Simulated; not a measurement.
This input was run:

```
crystal:
  lattice:
    - [4.21622142, 0.0, 4.21622142]
    - [0.0, 4.21622142, 0.0]
    - [4.21622142, 0.0, -4.21622142]
  atoms:
    - { symbol: Rb, position: [0.0, 0.0, 0.0] }
    - { symbol: Rb, position: [0.5, 0.0, 0.5] }
    - { symbol: F, position: [0.25, 0.5, 0.75] }
    - { symbol: F, position: [0.75, 0.5, 0.25] }
    - { symbol: F, position: [0.0, 0.0, 0.5] }
    - { symbol: F, position: [0.5, 0.0, 0.0] }
    - { symbol: F, position: [0.25, 0.5, 0.25] }
    - { symbol: F, position: [0.75, 0.5, 0.75] }
    - { symbol: Cr, position: [0.0, 0.5, 0.5], spin: 3.0 }
    - { symbol: Cr, position: [0.5, 0.5, 0.0], spin: -3.0 }
  symmetry: { detect: false, time_reversal: true }
kpoints:
  mp_grid: { grid: [3, 4, 3], shift: [0.5, 0.0, 0.5] }
magnetization:
  spin_polarized: true
scf:
  occupations: { method: fermi_dirac }
  lower_state_search: "off"
  max_iter: 200
hamiltonian:
  pseudopotentials: { kind: paw }
  xc: r2scan
  hubbard:
    projectors: all-electron-ortho-atomic
    sites: [{ species: Cr, l: d, u_eff: 5.12 }]
basis:
  ecutwfc: 500
  fft_grid_basis: typed
output:
  forces: true
  stress: true
  eigenvalues: true
  bader: true
  populations: true
  elf: true
  write_potential: true
  volumetric_format: npy
  dos:
    e_range: [-12, 8]
    de: 0.05
    projected: { site_lists: { Cr: [Cr], F: [F], Rb: [Rb] } }
checkpoint:
  read: saved_state
```

How will the Cr d shell be filled?

Counting eigenvalues over 0.6 as filled, Cr (atom A) has 4 filled d states (d⁴), 4 up and 0 down, high spin; the eigenvalues sum to 4.3; Cr (atom B) has 4 filled d states (d⁴), 0 up and 4 down, high spin; the eigenvalues sum to 4.3. The small eigenvalues come from mixing with neighbours' orbitals.

This magnetic state lies 4 meV an atom above the lowest one found. The structure was built from a prototype or by substitution, so it need not be a known phase. The atoms aren't at rest in this cell (largest force 1.3 eV/Å), so the relaxed material can differ.

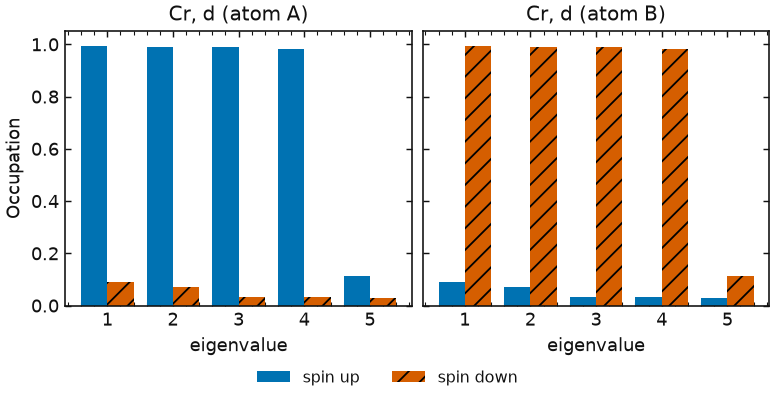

Eigenvalues of the local occupation matrix of the d shell, one panel for each unlike atom (Löwdin-orthogonalised atomic projectors).

(Drawn from a calculation with the program.)

The run behind this (10 atoms in its input) took 77 s on 2 threads (processor not recorded). The program was a development build.
